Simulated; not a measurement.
This input was run:

```
crystal:
  lattice:
    - [4.84117, 0.0, 0.0]
    - [0.0, 4.84117, 0.0]
    - [0.0, 0.0, 4.84117]
  atoms:
    - { symbol: Ca, position: [0.0, 0.0, 0.0] }
    - { symbol: Tl, position: [0.0, 0.5, 0.5] }
    - { symbol: Tl, position: [0.5, 0.0, 0.5] }
    - { symbol: Tl, position: [0.5, 0.5, 0.0] }
  symmetry: { tolerance: 0.0003 }
kpoints:
  mp_grid: { grid: [7, 7, 7], shift: [0, 0, 0] }
  band_path:
    path:
      - [0.0, 0.0, 0.0]
      - [0.0, 0.5, 0.0]
      - [0.5, 0.5, 0.0]
      - [0.0, 0.0, 0.0]
      - [0.5, 0.5, 0.5]
      - [0.0, 0.5, 0.0]
    npoints: 10
magnetization:
  spin_polarized: false
scf:
  occupations: { method: fermi_dirac, width: 0.1096 }
  lower_state_search: "off"
  max_iter: 200
hamiltonian:
  pseudopotentials: { kind: paw }
  xc: pbesol
basis:
  ecutwfc: 420
  fft_grid_basis: typed
output:
  forces: true
  stress: true
  eigenvalues: true
  bader: true
  populations: true
  elf: true
  write_potential: true
  volumetric_format: npy
  dos:
    e_range: [-12, 8]
    de: 0.05
    projected: { site_lists: { Ca: [Ca], Tl: [Tl] } }
checkpoint:
  read: saved_state
```

What will the band structure look like? The path is Γ–X–M–Γ–R–X.

A metal: 3 bands cross the Fermi level along this path. Bands cross the Fermi level on every line of the path. At X the nearest levels lie 0.48 eV below and 0.24 eV above the Fermi level.

The structure was built from a prototype or by substitution, so it need not be a known phase. Spin-orbit coupling is left out, which matters for Tl.

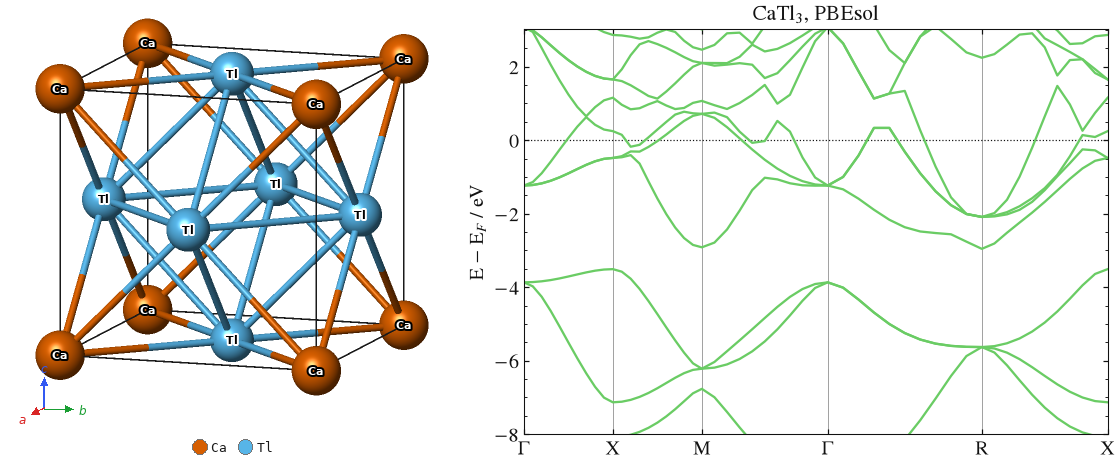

Band structure, beside the structure. Energies are counted from the Fermi level.

(Drawn from a calculation with the program.)

Run time: the run behind this (4 atoms in its input) took 31 s on one thread (processor not recorded). The program was a development build.
